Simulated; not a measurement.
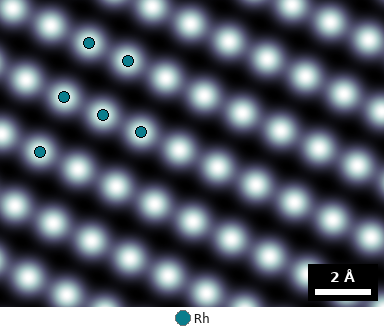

Dark-field STEM-like image of Rh (Im-3m, No. 229) along [110]. Simulation: incoherent imaging, intensity Z^1.6 per atom, probe width 1.03 Å, thin sample. The probe carries 15 % of its weight in a tail 2.5 times as wide. Structure used: the input geometry of an electronic-structure calculation (not necessarily at equilibrium); the starting structure was generated, so it need not be a known form of this composition.

Coloured dots in one corner mark the columns of the model.

### What can be read from this image?

The columns repeat on a rectangular net of 1.54 × 2.17 Å (plane group p2mm). All columns are alike (Rh). The shortest distance between visible columns is 1.54 Å in projection. Along the beam the structure repeats every 4.35 Å (by the cell; the image doesn't show it).

Run time: a run of the calculation behind this took 8.6 s of wall time on 2 threads of AMD EPYC 7R43 (Zen 3), with a peak memory of 0.43 GiB. The host was shared, so the time is rough. The program was a development build.
